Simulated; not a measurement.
**A series of single points on Mg**

System: Mg (2 atoms in the cell).
Method: DFT, revPBE, plane waves (420 eV) with PAW, scalar-relativistic, no spin polarisation.

The 6 runs differ only in the geometry, by an even scaling of the cell at fixed fractional positions.

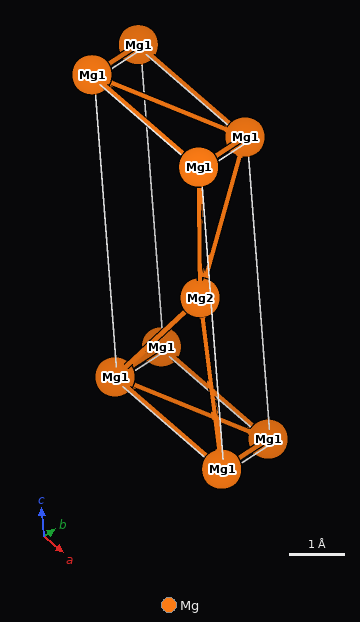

Figure 1. The structure of run 4 (ball-and-stick view of the cell of the calculation, seen slightly off an axis; atoms are numbered from 1 in the order of the input).

### Input of run 4
```yaml
crystal:
  lattice:
    - [-2.173814087, 1.7889085554, 1.5935800176]
    - [1.7889085554, -2.173814087, 1.5935800176]
    - [4.0122559002, 4.0122559002, -2.2985352036]
  atoms:
    - { symbol: Mg, position: [0.958414431, 0.041585569, 1.0] }
    - { symbol: Mg, position: [0.791585569, 0.208414431, 0.5] }
hamiltonian:
  xc: revpbe
  pseudopotentials:
    kind: paw
    paw:
      Mg: "pseudopotentials/Mg.paw"
basis:
  ecutwfc: 420
  fft_grid_basis: typed
kpoints:
  mp_grid: { grid: [21, 21, 10], shift: [0, 0, 0] }
magnetization:
  spin_polarized: false
scf:
  occupations: { method: fermi_dirac, width: 0.1 }
output:
  stress: true
```

Run 3 differs from it as follows:
```diff
-    - [-2.173814087, 1.7889085554, 1.5935800176]
-    - [1.7889085554, -2.173814087, 1.5935800176]
-    - [4.0122559002, 4.0122559002, -2.2985352036]
+    - [-2.1444346195, 1.7647311517, 1.5720425123]
+    - [1.7647311517, -2.1444346195, 1.5720425123]
+    - [3.9580295786, 3.9580295786, -2.267470109]
```

### Results, with one run withheld

```csv
run,volume per atom (Å³),"free energy per atom, from the lowest run given (meV)",pressure (GPa)
1,20.754,45.14,5.67
2,21.697,18.69,3.39
3,22.641,?,?
4,23.584,0.00,0.01
5,24.527,3.74,−1.24
6,26.414,29.97,−3.09
```

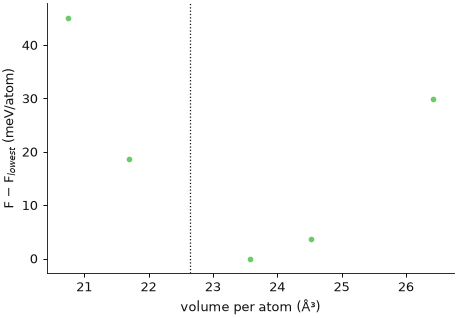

Figure 2. Free energy per atom of the runs given; the dotted line marks run 3.

What should run 3 give?

A cubic polynomial in V^(−2/3) (the Birch–Murnaghan form), fitted to the 5 runs given, misses them by under 0.01 meV per atom. With x = V^(−2/3) − 0.12275 Å⁻², it reads F = 0.53281 + 902.55 x + 3.8441e+05 x² − 11916 x³ (meV per atom). At run 3 it gives 4.38 meV per atom, and the run itself gives 4.38. The slope of the fit gives a pressure −dF/dV of 1.53 GPa there, and the run prints 1.53 GPa. The fit has its minimum at 23.590 Å³ per atom, where V d²F/dV² gives 34.3 GPa. Cell shape and fractional positions are held, so this is the stiffness under even scaling; the relaxed bulk modulus wasn't computed.

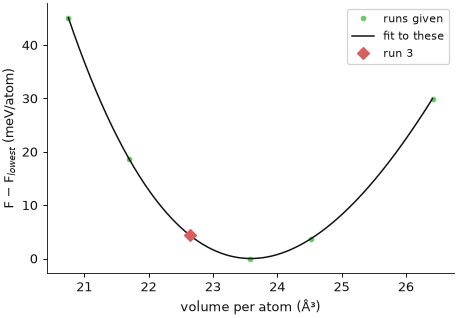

Figure 3. The fit and the withheld run.

### Output, shortened to warnings, some set-up lines, iterations and results (run 3)
```
Basis set: ecut = 420 eV, 905 PW (Γ)
Symmetry: 4 space group operations
k-points: 1166 of 4410
Initial density: superposition of atomic densities (neutral atoms: chi_scale 0, normalization atom), corrected by the library's trained network
[...]
SCF iter   1: F=—  HF=-3851.689728 eV  |F-HF|=—  |Δ(HF+E_count)|=         —  Δρ=2.41e-3  dr2=1.19e-3  ethr=1.77e-3  ⟨swp⟩=5.0  Hψ=80971  notcnv=0
SCF iter   2: F=—  HF=-3851.688881 eV  |F-HF|=—  |Δ(HF+E_count)|=   8.47e-4  Δρ=9.92e-4  dr2=3.43e-4  ethr=5.97e-6  ⟨swp⟩=2.0  Hψ=36807  notcnv=0
SCF iter   3: F=—  HF=-3851.688950 eV  |F-HF|=—  |Δ(HF+E_count)|=   6.90e-5  Δρ=3.09e-4  dr2=3.66e-5  ethr=1.71e-6  ⟨swp⟩=1.0  Hψ=16427  notcnv=0
SCF iter   4: F=—  HF=-3851.688962 eV  |F-HF|=—  |Δ(HF+E_count)|=   1.21e-5  Δρ=9.69e-6  dr2=1.36e-8  ethr=1.83e-7  ⟨swp⟩=1.4  Hψ=17338  notcnv=0
SCF iter   5: F=-3851.688962 eV  HF=-3851.688962 eV  |F-HF|=3.70e-10  |Δ(HF+E_count)|=   2.17e-9  Δρ=1.75e-6  dr2=5.11e-10  ethr=6.78e-11  ⟨swp⟩=2.1  Hψ=28618  notcnv=0
SCF iter   6: F=-3851.688962 eV  HF=-3851.688962 eV  |F-HF|=4.55e-13  |Δ(HF+E_count)|=  5.15e-10  Δρ=9.51e-8  dr2=3.90e-12  ethr=2.55e-12  ⟨swp⟩=1.0  Hψ=49046  notcnv=0
SCF 1 converged in 6 iterations: F = -3851.688962 eV  dr2 = 3.90e-12
SCF converged after 6 iterations
Free energy (F): -3851.688962 eV
Harris-Foulkes:  -3851.688962 eV  (|F-HF|=4.55e-13)
Internal energy: -3851.663478 eV  (E = F + TS)
E sigma→0 (E₀):  -3851.676220 eV
Entropy (-TS):   -0.025484 eV (-12.742 meV/atom)
Fermi energy:    5.867680 eV
--- Per-component energies (eV) ---
  E_band       = -710.884176
  E_kinetic    = 149.522994
  E_local      = -3230.160976  (includes V_loc(G=0)·N_el)
  E_nonlocal   = 191.283332
  E_hartree    = 1153.270286
  E_xc         = -56.996047
  E_vxc        = -73.316148  (∫ρ·V_xc dr)
  E_paw        = -588.508314  (= ΣΔE_a)
  E_vpaw       = -54.754011  (= ΣTr[D̂ρ^β])
  E_aug_tail   = -0.000009  (compensation charges beyond the density's cutoff)
  E_ewald      = -1470.038017
  E_core_change = -0.036727  (= ΣΔE_core)
  E_smearing   = -0.025484  (= −TS)
  E_closure    = 0.000000  (closes the sum)
  Σ components = -3851.688962   (vs F -3851.688962, Δ=0.00e0)
--- Stress (GPa, compression-positive) ---
        1.596389       0.232897       0.003201
        0.232897       1.596389       0.003201
        0.003201       0.003201       1.400277
  P = ⅓ Tr σ = 1.5310 GPa (15.310 kbar)
```

Run times: 6 timed runs behind this (revPBE equation of state; inputs of 2 atoms) took 15 to 18 s of wall time each (median 16 s), on 2 threads (processor not recorded). The program was a development build.
